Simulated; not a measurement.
System: TiO₂, space group Fm-3m (No. 225) (cell built by us, not taken from a database).

Structure:
```yaml
crystal:
  lattice:
    - [0.00000, 2.38867, 2.38867]
    - [2.38867, 0.00000, 2.38867]
    - [2.38867, 2.38867, 0.00000]
  atoms:
    - { symbol: Ti, position: [0.00000, 0.00000, 0.00000] }
    - { symbol: O, position: [0.25000, 0.25000, 0.25000] }
    - { symbol: O, position: [0.75000, 0.75000, 0.75000] }
```

How it was computed, with an electronic-structure code: Born effective charges by linear response at the zone centre, in units of the proton charge, Cartesian axes of the given cell; DFT, PBEsol, plane waves, PAW. Level: PBEsol, no spin polarisation.

periodic directions 3; potentials PAW; wave cutoff 420 eV; k mesh 8×8×8.

Predict the mean Born effective charge of each atom. The cases: Ti; O 1; O 2.

The largest in size is that of Ti, 6.58 e, and the charges add up to 0.00 e. The charges are isotropic.

| atom | mean Born effective charge (e) |
| --- | --- |
| Ti | 6.579 |
| O 1 | −3.290 |
| O 2 | −3.290 |

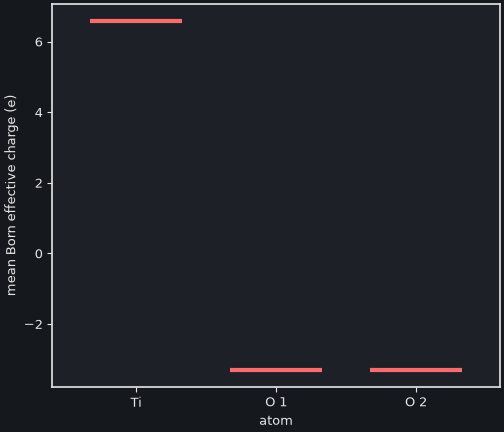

The PBEsol phonon run behind this took 25 s (wall time) on 2 threads of Arm Neoverse V1. Command: `dft run input.yaml --threads 2 --pin off --max-ram 2211MiB --backend cpu --events-out ev --progress --plain --runs-dir out`. The host was shared, so the time is rough. The program was a development build.
